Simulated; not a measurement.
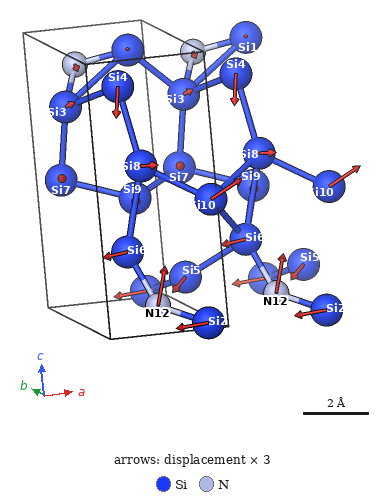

A relaxation of crystalline Si₅N (a generated structure, set up in P1) (coarse preliminary run). The starting structure is drawn; red arrows show the displacements (the part carried along by the change of the cell is left out), magnified 3 times.

A ball-and-stick model of the cell of the calculation, repeated 2 × 1 × 1 with one cell outlined, seen slightly off an axis.

Computed with DFT PBE, scalar-relativistic, plane waves, PAW. Settings: plane-wave cutoff 420 eV; k-point mesh 4 × 4 × 2; occupations gaussian; smearing width 0.1 eV; no spin polarisation; cell and atoms relaxed; force threshold 0.04 eV/Å; at most 70 steps.

### What did the optimiser do to the structure, and how much energy did it gain?

After 10 accepted moves (13 points after the start) the energy has fallen by 83.7 meV per atom. The largest force component goes from 0.88 to 0.04 eV/Å. The pressure goes from 0.07 to 0.07 GPa. The line search rejected the trial steps at points 7, 11 of the run, counted from 0. The SCF was repeated once at an unchanged geometry on a basis and grid sized afresh for the cell, which shifted the energy by 0.7 meV per atom at most. The largest move relative to the cell is that of an N atom, 0.48 Å along [2 1 2]. Largest moves by element: N 0.48 Å, Si 0.40 Å. The volume changes by +1.9 %, with a 4.009 → 3.982 Å (−0.7 %), b 6.411 → 6.384 Å (−0.4 %), c 8.608 → 8.974 Å (+4.3 %), α 72.5° → 71.6°, β 86.2° → 81.6°, γ 83.2° → 82.4°. Some distances before and after: N–Si 2.026 → 2.982 Å, Si–Si 3.055 → 3.803 Å, Si–Si 2.917 → 3.291 Å, Si–Si 2.705 → 3.035 Å. Among the angles between lasting bonds that change: Si–Si–N 55.9° → 90.6°, Si–Si–Si 104.7° → 124.8°, Si–N–Si 138.0° → 156.6°. The space group stays P1 (No. 1). Cost: 3.7 min on 1 thread of Intel(R) Xeon(R) Processor @ 2.70GHz, with other jobs on the host, peak memory 0.47 GiB.

Limits of the set-up: the k-point mesh may be coarse for a cell with partly filled bands.
